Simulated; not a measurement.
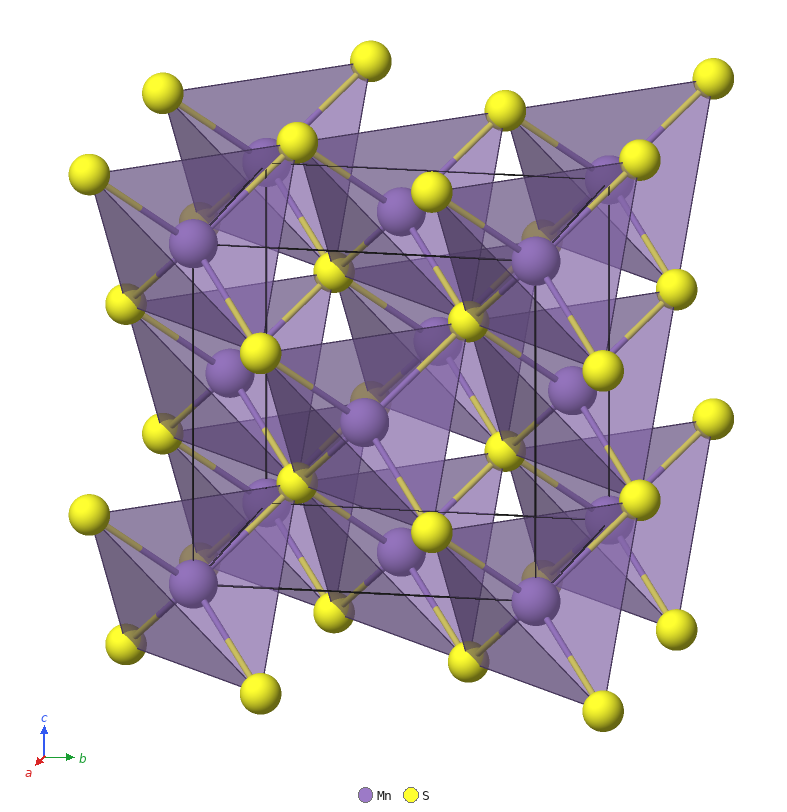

An orthographic polyhedral view of the structure, slightly off an axis. The conventional unit cell is drawn as a box. Some neighbours outside the box are added. Cell: a = 5.37 Å, b = 5.37 Å, c = 5.37 Å, α = 90.00°, β = 90.00°, γ = 90.00°.

Where the cell comes from: a generated cell, made by putting these elements into a known structure type (the compound may or may not exist in this form). No relaxation was applied. It was run through an electronic-structure code as a DFT input.

**Characterise what is shown.**

This is MnS. Symmetry: F-43m (No. 216), face-centred cubic lattice. Among the common structure types it is zinc blende (sphalerite type). The cell has 8 atoms, namely 4 Mn, 4 S. The polyhedra are MnS4 tetrahedra; they share corners. Mn bonds to four S in a tetrahedral arrangement at about 2.3 Å. S is linked to four Mn in a tetrahedral arrangement at about 2.3 Å.

Run with an electronic-structure code, DFT, PAW plane waves, r2SCAN and these settings: cutoff 500 eV, k-points about 0.34 Å⁻¹ apart, Gaussian smearing of 0.018 eV, collinear spins.

**Which atoms carry magnetic moments in this run, and how do they order?**

The state reached is antiferromagnetic. Sizes: Mn 4.0 μB; net moment 0.0 μB in the run's cell of 4 atoms.

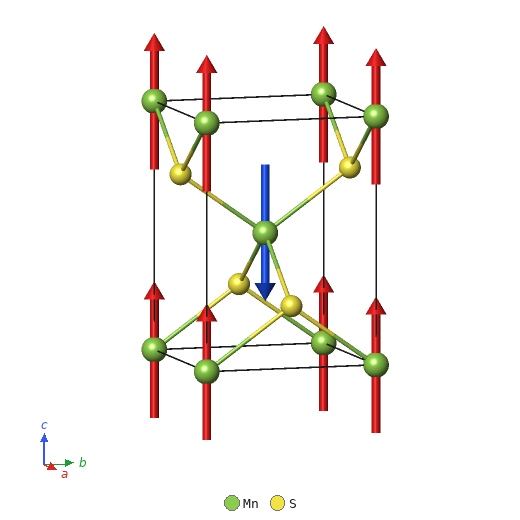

Site moments above 0.25 μB as arrows, small induced ones on non-metal atoms left out (red along the largest or up, blue against, purple across). The run's cell of 4 atoms is drawn in a reduced setting, so axes and origin can differ from the first picture.

**Metal or not?**

A semiconductor at this level, with a gap of 1.72 eV on the k-mesh.

**What net charge does each kind of atom have (Bader)?**

Mn +1.20 e; S -1.20 e.

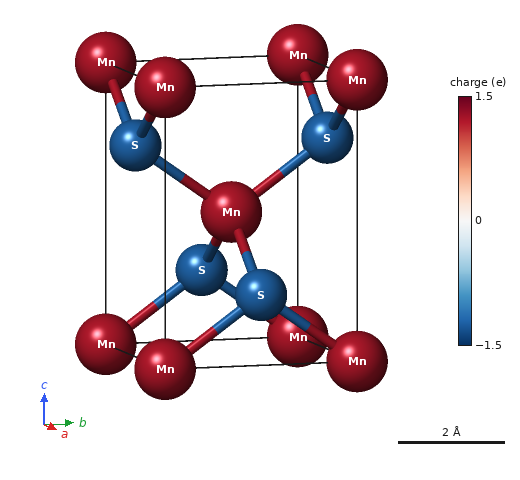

The atoms coloured by those charges. The run's cell of 4 atoms is drawn in a reduced setting, so axes and origin can differ from the first picture.

**Has the structure come to rest?**

No. All forces vanish to within 0.01 eV/Å. The pressure is 6.9 GPa, so the cell would expand.

Run time: the run behind this (4 atoms in its input) needed 92 s of wall time on one thread (processor not recorded). The program was a development build.
